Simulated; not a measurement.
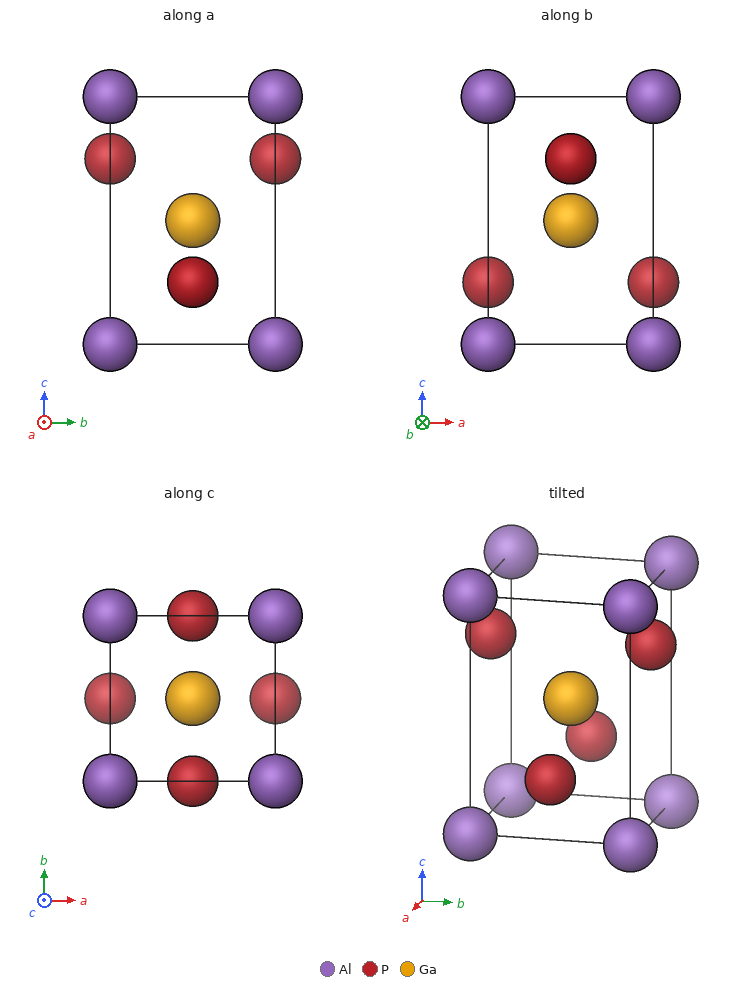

Figure: spheres-only view along the a axis, along the b axis, along the c axis and slightly off an axis. The box is the conventional unit cell; atoms on or close to its faces, edges and corners are drawn wherever they repeat.

Lattice parameters: a = 3.641 Å, b = 3.641 Å, c = 5.459 Å, α = 90.00°, β = 90.00°, γ = 90.00°. Put a along x and b in the xy plane.

**Set out the cell and atoms as a POSCAR file, with free fractional coordinates to two decimals.**

```
Al P Ga
1.0
     3.641    0.000    0.000
     0.000    3.641    0.000
     0.000    0.000    5.459
Al P Ga
1 2 1
Direct
  0.00 0.00 0.00
  0.00 0.50 0.25
  0.50 0.00 0.75
  0.50 0.50 0.50
```

Starting structure: a structure type filled with these elements by a generator (whether the compound takes this form wasn't checked). The cell was then strained or its atoms displaced on purpose. It was run through an electronic-structure code as a DFT input.

At this level of theory the cell isn't at rest (compressed, at 14 GPa), so its distances can differ from those at equilibrium, the more so the softer the solid.

Run time: the HSE06 single point behind this (4 atoms in its input) took 35 s on 4 threads (processor not recorded). The program was a development build.
